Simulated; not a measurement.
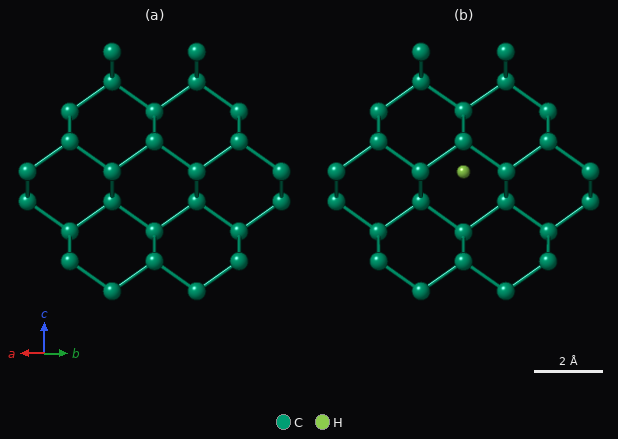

Left: perfect C. Right: the same region with one point defect, after relaxing the atoms in a supercell of 64 sites. The picture is a ball-and-stick view of the atoms within 4.6 Å of one point, in a slice 4.2 Å thick across the line of sight, seen along [110].

Computed with DFT, PBEsol, PAW, plane waves. (plane-wave cutoff 420 eV; k-point mesh 1 × 1 × 1; mesh shifted by (0.25, 0.25, 0.25); collinear spin) Fermi-Dirac smearing of 0.01 eV. The axes drawn are those of the host's conventional cell.

Q: Which defect is it?

A: An extra hydrogen atom is put between the host's atoms (an interstitial).

The charge state of the cell is 0.

Q: What does the relaxation do around it?

A: The H atom starts at a place that has, in the undisturbed host, about 10 C at 1.54 to 1.78 Å around it and ends with 10 C at 1.54 to 1.81 Å. Of the host's atoms, a carbon atom moves furthest from its site, by 0.03 Å. The cell's net moment is 1.00 μB.

Limits of the set-up: the periodic images lie only 7.1 Å apart, so the values are limited by the cell's size.

A run of the PBEsol relaxation behind this (65 atoms in its input) took 2.5 s (wall time) on one NVIDIA GB200 GPU, with 8 threads of Arm Neoverse V2. The machine was shared, and the program was a development build.
